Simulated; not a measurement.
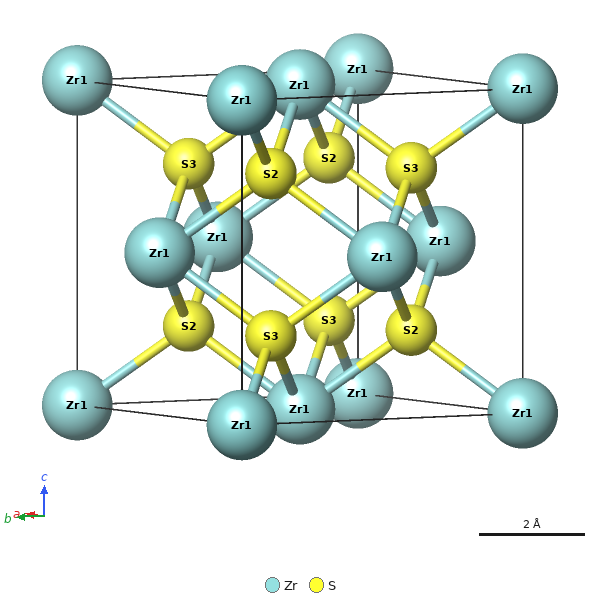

The structure as given in the input (ball-and-stick view of the cell 4 times as large as that of the calculation, set on its symmetry axes, seen at an oblique angle; atoms are numbered from 1 in the order of the input). An atom can appear more than once, as a periodic image.

# Two runs on ZrS₂

System: ZrS₂ (3 atoms in the cell).
Method of the first run: DFT PBE, scalar-relativistic, plane waves, PAW, no spin polarisation.

The structure was built on a prototype by a generator; it need not be a known phase. Text and figures count atoms from 1; the logs count them from 0 in places.

## Input file, the first run
```yaml
crystal:
  lattice:
    - [0.0, 3.1150239162, 3.1150239162]
    - [3.1150239162, 0.0, 3.1150239162]
    - [3.1150239162, 3.1150239162, 0.0]
  atoms:
    - { symbol: Zr, position: [0.0, 0.0, 0.0] }
    - { symbol: S, position: [0.25, 0.25, 0.25] }
    - { symbol: S, position: [0.75, 0.75, 0.75] }
basis:
  ecutwfc: 420
  ecutrho_ratio: 4
kpoints:
  mp_grid: { grid: [10, 10, 10] }
hamiltonian:
  xc: pbe
scf:
  occupations: { method: gaussian, width: 0.05 }
output:
  forces: true
  stress: true
  eigenvalues: true
```

Launched with:
```bash
dft run input.yaml --threads 2 --pin off --max-ram 2662MiB --backend cpu --events-out ev --progress --plain --runs-dir out
```

Hardware: 2 threads of Arm Neoverse V2, 24 GiB of memory available, shared host.

## Output, shortened to warnings, some set-up lines, iterations and results (the first run)
```
Basis set: ecut = 420 eV, 1243 PW (Γ), exchange–correlation on 60×60×60 points (8 copies of the dense FFT grid, shifted against one another)
Symmetry: 48 space group operations
k-points: 47 of 1000
Initial density: superposition of atomic densities (neutral atoms: chi_scale 0, normalization atom), corrected by the library's trained network
[...]
SCF iter   1: F=—  HF=-5991.804889 eV  |F-HF|=—  |Δ(HF+E_count)|=         —  Δρ=4.40e-3  dr2=1.81e-2  ethr=1.77e-3  ⟨swp⟩=5.8  Hψ=4133  notcnv=0
SCF iter   2: F=—  HF=-5991.805917 eV  |F-HF|=—  |Δ(HF+E_count)|=   1.03e-3  Δρ=3.75e-3  dr2=1.61e-2  ethr=7.56e-5  ⟨swp⟩=2.4  Hψ=1683  notcnv=0
SCF iter   3: F=—  HF=-5991.802591 eV  |F-HF|=—  |Δ(HF+E_count)|=   3.33e-3  Δρ=1.26e-3  dr2=5.52e-4  ethr=6.71e-5  ⟨swp⟩=2.0  Hψ=1192  notcnv=0
SCF iter   4: F=—  HF=-5991.803400 eV  |F-HF|=—  |Δ(HF+E_count)|=   8.09e-4  Δρ=1.96e-4  dr2=2.27e-5  ethr=2.30e-6  ⟨swp⟩=2.5  Hψ=1306  notcnv=0
SCF iter   5: F=—  HF=-5991.803476 eV  |F-HF|=—  |Δ(HF+E_count)|=   7.59e-5  Δρ=6.19e-5  dr2=4.35e-6  ethr=9.48e-8  ⟨swp⟩=2.1  Hψ=1239  notcnv=0
SCF iter   6: F=—  HF=-5991.803475 eV  |F-HF|=—  |Δ(HF+E_count)|=   5.74e-7  Δρ=2.18e-5  dr2=5.09e-7  ethr=1.81e-8  ⟨swp⟩=2.2  Hψ=1014  notcnv=0
SCF iter   7: F=-5991.803475 eV  HF=-5991.803475 eV  |F-HF|=2.55e-9  |Δ(HF+E_count)|=   6.69e-8  Δρ=1.91e-6  dr2=4.09e-9  ethr=4.17e-10  ⟨swp⟩=4.9  Hψ=3316  notcnv=0
SCF 1 converged in 7 iterations: F = -5991.803475 eV  dr2 = 4.09e-9
SCF converged after 7 iterations
Free energy (F): -5991.803475 eV
Harris-Foulkes:  -5991.803475 eV  (|F-HF|=2.55e-9)
Internal energy: -5991.802917 eV  (E = F + TS)
E sigma→0 (E₀):  -5991.803196 eV
Entropy (-TS):   -0.000558 eV (-0.186 meV/atom)
Fermi energy:    10.184139 eV
--- Per-component energies (eV) ---
  E_band       = -120.658538
  E_kinetic    = 547.662864
  E_local      = -975.851253  (includes V_loc(G=0)·N_el)
  E_nonlocal   = 134.983553
  E_hartree    = 314.825377
  E_xc         = -357.578953
  E_vxc        = -368.007724  (∫ρ·V_xc dr)
  E_paw        = -4153.775958  (= ΣΔE_a)
  E_vpaw       = -89.095481  (= ΣTr[D̂ρ^β])
  E_aug_tail   = 0.000026  (compensation charges beyond the density's cutoff)
  E_ewald      = -1502.068573
  E_smearing   = -0.000558  (= −TS)
  E_closure    = -0.000000  (closes the sum)
  Σ components = -5991.803475   (vs F -5991.803475, Δ=0.00e0)
--- Forces (eV/Å), atoms counted from 1 ---
  atom   1  Zr    -0.00000000    -0.00000000    -0.00000000
  atom   2  S      0.00000000    -0.00000000    -0.00000000
  atom   3  S     -0.00000000    -0.00000000    -0.00000000
  max |Σ_I F_I| component: 3.70e-17 eV/Å
--- Stress (GPa, compression-positive) ---
        1.677173       0.000000       0.000000
       -0.000000       1.677173      -0.000000
       -0.000000       0.000000       1.677173
  P = ⅓ Tr σ = 1.6772 GPa (16.772 kbar)
```

The input of the second run differs as follows (lines with − go, lines with + come):
```diff
-    - [0.0, 3.1150239162, 3.1150239162]
-    - [3.1150239162, 0.0, 3.1150239162]
-    - [3.1150239162, 3.1150239162, 0.0]
+    - [0.0, 3.0595753755, 3.0595753755]
+    - [3.0595753755, 0.0, 3.0595753755]
+    - [3.0595753755, 3.0595753755, 0.0]
```

What does this change do to the results?

With the same functional and potentials, the second run lies 31.9 meV per atom higher. The pressure goes from 1.68 to 8.30 GPa. The volume per atom goes from 20.15 to 19.09 Å³. The cell is scaled evenly with the atoms at fixed fractional positions, so −ΔP/Δ ln V estimates the bulk modulus midway between the two volumes: about 120 GPa. The SCF takes 6 iterations against 7. The plane waves at Γ go from 1243 to 1139.

## Output, shortened to warnings, some set-up lines, iterations and results (the second run)
```
Basis set: ecut = 420 eV, 1139 PW (Γ), exchange–correlation on 60×60×60 points (8 copies of the dense FFT grid, shifted against one another)
Symmetry: 48 space group operations
k-points: 47 of 1000
Initial density: superposition of atomic densities (neutral atoms: chi_scale 0, normalization atom), corrected by the library's trained network
[...]
SCF iter   1: F=—  HF=-5991.710522 eV  |F-HF|=—  |Δ(HF+E_count)|=         —  Δρ=5.10e-3  dr2=2.26e-2  ethr=1.77e-3  ⟨swp⟩=6.1  Hψ=4144  notcnv=0
SCF iter   2: F=—  HF=-5991.706804 eV  |F-HF|=—  |Δ(HF+E_count)|=   3.72e-3  Δρ=2.16e-3  dr2=2.85e-3  ethr=9.41e-5  ⟨swp⟩=1.3  Hψ=1149  notcnv=0
SCF iter   3: F=—  HF=-5991.707519 eV  |F-HF|=—  |Δ(HF+E_count)|=   7.15e-4  Δρ=6.49e-4  dr2=3.44e-4  ethr=1.19e-5  ⟨swp⟩=2.2  Hψ=1021  notcnv=0
SCF iter   4: F=—  HF=-5991.707649 eV  |F-HF|=—  |Δ(HF+E_count)|=   1.30e-4  Δρ=1.01e-4  dr2=3.72e-6  ethr=1.43e-6  ⟨swp⟩=2.1  Hψ=1035  notcnv=0
SCF iter   5: F=—  HF=-5991.707690 eV  |F-HF|=—  |Δ(HF+E_count)|=   4.09e-5  Δρ=1.59e-5  dr2=2.17e-7  ethr=1.55e-8  ⟨swp⟩=2.0  Hψ=1258  notcnv=0
SCF iter   6: F=-5991.707690 eV  HF=-5991.707690 eV  |F-HF|=5.20e-9  |Δ(HF+E_count)|=   2.61e-8  Δρ=2.07e-6  dr2=1.78e-9  ethr=4.17e-10  ⟨swp⟩=5.2  Hψ=3475  notcnv=0
SCF 1 converged in 6 iterations: F = -5991.707690 eV  dr2 = 1.78e-9
SCF converged after 6 iterations
Free energy (F): -5991.707690 eV
Harris-Foulkes:  -5991.707690 eV  (|F-HF|=5.20e-9)
Internal energy: -5991.707345 eV  (E = F + TS)
E sigma→0 (E₀):  -5991.707517 eV
Entropy (-TS):   -0.000345 eV (-0.115 meV/atom)
Fermi energy:    11.027383 eV
--- Per-component energies (eV) ---
  E_band       = -102.927590
  E_kinetic    = 551.905739
  E_local      = -942.211997  (includes V_loc(G=0)·N_el)
  E_nonlocal   = 135.199402
  E_hartree    = 305.740263
  E_xc         = -359.098792
  E_vxc        = -370.048604  (∫ρ·V_xc dr)
  E_paw        = -4153.951497  (= ΣΔE_a)
  E_vpaw       = -89.253499  (= ΣTr[D̂ρ^β])
  E_aug_tail   = 0.000028  (compensation charges beyond the density's cutoff)
  E_ewald      = -1529.290491
  E_smearing   = -0.000345  (= −TS)
  E_closure    = 0.000000  (closes the sum)
  Σ components = -5991.707690   (vs F -5991.707690, Δ=0.00e0)
--- Forces (eV/Å), atoms counted from 1 ---
  atom   1  Zr    -0.00000000     0.00000000     0.00000000
  atom   2  S      0.00000000    -0.00000000    -0.00000000
  atom   3  S      0.00000000    -0.00000000    -0.00000000
  max |Σ_I F_I| component: 3.12e-17 eV/Å
--- Stress (GPa, compression-positive) ---
        8.304020       0.000000      -0.000000
        0.000000       8.304020      -0.000000
        0.000000       0.000000       8.304020
  P = ⅓ Tr σ = 8.3040 GPa (83.040 kbar)
```

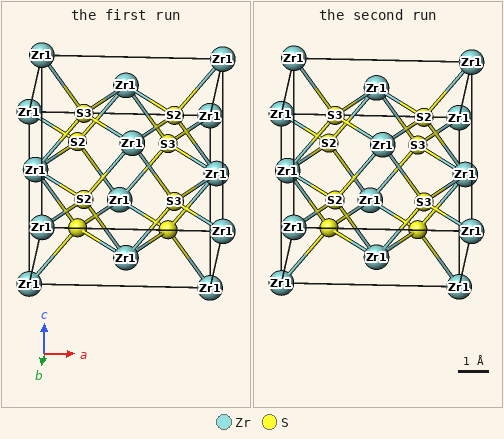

The two input geometries at one scale (ball-and-stick view of the cell 4 times as large as that of the calculation, set on its symmetry axes, seen at an oblique angle). The atoms keep their places relative to the cell (all moves are under 0.005 Å). The drawn cell changes as follows: a = b = c 6.230 → 6.119 Å (−1.8 %); the volume changes by −5.2 %. Among the contacts that change: Zr1–S2 2.698 → 2.650 Å.

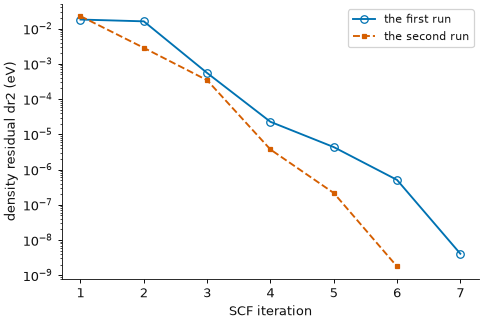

Convergence of the two runs: density residual dr2 against the SCF iteration. The first run takes 7 iterations in all, and the second run takes 6.

## The two runs side by side

| quantity | the first run | the second run |
| --- | --- | --- |
| outcome | converged | converged |
| free energy per atom (eV) | −1997.2678 | −1997.2359 |
| gap on the mesh (eV) | 0.00 | 0.00 |
| pressure (GPa) | 1.68 | 8.30 |
| volume per atom (Å³) | 20.15 | 19.09 |
| largest force (eV/Å) | 0.000 | 0.000 |
| SCF iterations | 7 | 6 |
| irreducible k-points | 47 | 47 |
| plane waves at Γ | 1243 | 1139 |
| wall time (shared host) | 1.3 s | 1.1 s |

For the second run: The cell is under a pressure of 8.3 GPa at this level, so it is not at its volume of zero pressure.
